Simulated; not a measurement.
System: PbSe, space group Fm-3m, 2 atoms in the cell, rocksalt type.

```
Pb Se
1.0
     0.00000    3.08870    3.08870
     3.08870    0.00000    3.08870
     3.08870    3.08870    0.00000
Pb Se
1 1
Direct
  0.00000 0.00000 0.00000
  0.50000 0.50000 0.50000
```

Level of theory: DFT, PBE0, plane waves, PAW, no spin polarisation, 6×6×6 k mesh, 420 eV cutoff.

Predict the main features of the density of states.

There is a gap; over the k points computed it is 1.34 eV (direct among those points). The upper group of valence states starts about 5.5 eV under the valence-band top, with a gap beneath it; it holds about 6 electrons a cell.

Spin-orbit coupling is left out, which matters for Pb.

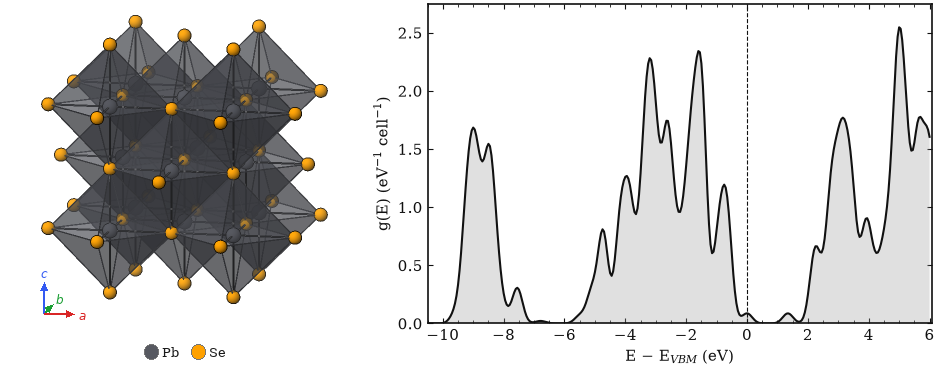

Density of states, beside the structure. Energies are counted from the top of the valence band. The curve is built from the levels of the k mesh with Gaussians 0.4 eV wide, which also blur the band edges.

Timing: the PBE0 single point behind this (2 atoms in its input) took 48 s (wall time) on 4 threads of Arm Neoverse V1, with a peak memory of 2 GiB. The host was shared, and the program was a development build.
